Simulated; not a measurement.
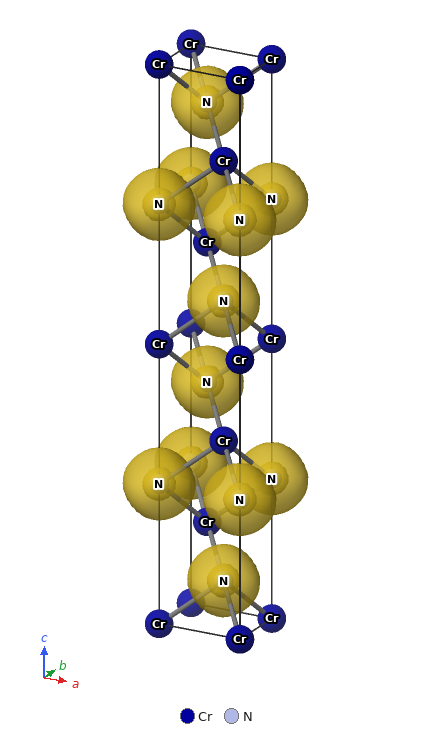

Figure 1: CrN. Isosurface of the electron localisation function at 0.65 (yellow), seen slightly off an axis. Only the valence region is drawn (cores and ρ < 0.01 e/Å³ removed). Sticks mark near contacts.

Space group Fm-3m; computed pressure about 13 GPa in this cell; Hubbard U of 3 eV on Cr d only; spin-polarised.

The calculation used DFT PBE+U, scalar-relativistic, plane waves, PAW.

### Where are the electrons localised?

The ELF exceeds this value in six regions wrapped around N (the valence shell of each), counted in one cell of 12 atoms. Regions shared between cells count once. Along the contacts the grid gives the following. Cr–N (2.07 Å): the ELF peaks at about 0.85 in the valence shell of N, 0.7 Å from its nucleus, and is about 0.25 at the midpoint (no localised pair shows between them).

### How are the moments arranged in this solution?

Antiferromagnetic in this solution, which needn't be the ground state, with some nearest magnetic neighbours parallel and some opposed; site moments Cr: +2.5 μB (×3) and −2.5 μB (×3) in one cell of 12 atoms.

### Metal or insulator at this level of theory?

It is gapped, with a Kohn–Sham gap of 0.57 eV on the k-point mesh (the band edges may lie off the mesh, which would make the gap smaller).

Run time: the PBE+U single point behind this (4 atoms in its input) needed 12 s of wall time on 2 threads of Arm Neoverse N1, with a peak memory of 0.43 GiB. Launch command: `dft run input.yaml --threads 2 --pin off --max-ram 6144MiB --backend cpu --events-out ev --progress --plain --runs-dir out`. The host was shared with other jobs. The program was a development build.
